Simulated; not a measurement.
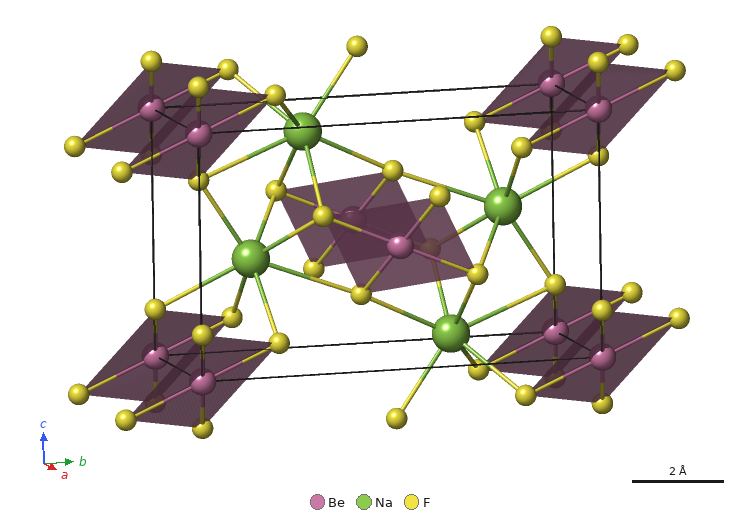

Drawn in the polyhedral manner and seen slightly off an axis. The frame is the conventional unit cell; atoms at its boundary are shown with their periodic copies. Some atoms of the next cells are drawn as well. Cell: a = 3.26 Å, b = 9.30 Å, c = 5.52 Å, α = 90.00°, β = 92.85°, γ = 90.00°.

Provenance: a generated cell, made by putting these elements into a known structure type (the compound may or may not exist in this form); not relaxed. It was the input of a calculation with the program.

Question: Summary of the structure:

Answer: The solid is Na2BeF4. The structure has P2_1/c (No. 14) symmetry and a primitive monoclinic lattice. It has 14 atoms to the cell (4 Na, 2 Be, 8 F). Counting contacts within bonding distance, the coordination numbers are Na 7, Be 4 and F 4 to 5 (mean 4.5).

Setup: unnamed code, DFT, PAW plane waves, PBE; E_cut = 420 eV, the zone sampled with 8×3×5 points, cold smearing of 0.037 eV, no spin polarisation.

Question: What is the band gap, if any?

Answer: An insulator at this level, with a gap of 5.80 eV on the k-mesh.

Question: What does a Bader analysis give?

Answer: Na +0.89 e; Be +1.78 e; F -0.89 e.

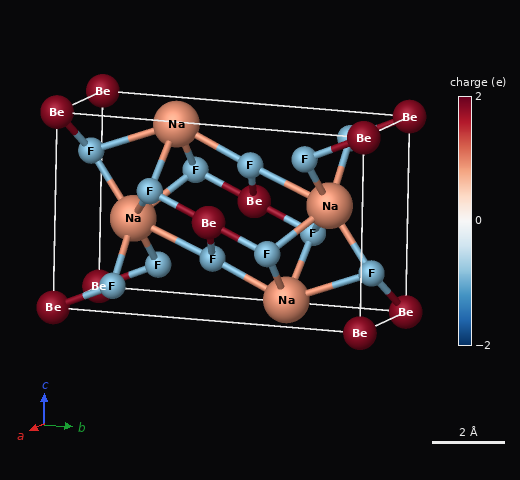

The atoms coloured by those charges. The run's cell of 14 atoms is drawn.

Question: Are forces and stress small enough to call this relaxed?

Answer: No. The largest force is 2.09 eV/Å, on F. The pressure is -8.1 GPa, so the cell would contract.

Timing: the run behind this (14 atoms in its input) needed 1.9 min on one thread (processor not recorded). The program was a development build.
